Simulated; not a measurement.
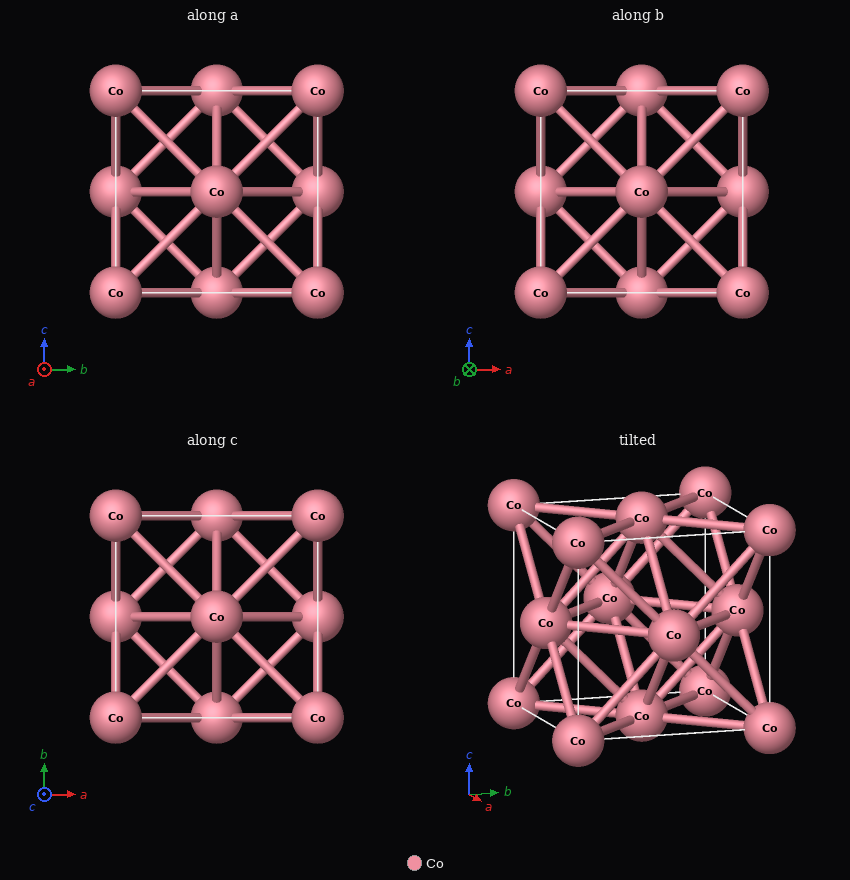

View along the a axis, along the b axis, along the c axis and slightly off an axis, drawn as a ball-and-stick model. The conventional unit cell is drawn as a box.

Lattice parameters: a = 3.5916 Å, b = 3.5916 Å, c = 3.5916 Å, α = 90.000°, β = 90.000°, γ = 90.000°.

> Express the structure as a CIF in P1 with every atom of the cell.

```cif
data_structure
_symmetry_space_group_name_H-M 'P 1'
_symmetry_Int_Tables_number 1
_cell_length_a 3.5916
_cell_length_b 3.5916
_cell_length_c 3.5916
_cell_angle_alpha 90.000
_cell_angle_beta 90.000
_cell_angle_gamma 90.000
_cell_volume 46.33
loop_
_atom_site_label
_atom_site_type_symbol
_atom_site_fract_x
_atom_site_fract_y
_atom_site_fract_z
_atom_site_occupancy
Co1 Co 0.0000 0.0000 0.0000 1
Co2 Co 0.0000 0.5000 0.5000 1
Co3 Co 0.5000 0.0000 0.5000 1
Co4 Co 0.5000 0.5000 0.0000 1
```

The structure was taken from a structure type filled with this element by a generator (whether the element takes this form wasn't checked). Earlier steps of the study may have refined or changed the cell and positions. The program was used for an electronic-structure calculation on it.

At this level of theory the cell isn't at rest (stretched, at -7 GPa), so its distances can differ from those at equilibrium, the more so the softer the solid.

The revPBE equation of state behind this needed 3.5 s (wall time) on 2 threads (processor not recorded). The program was a development build.
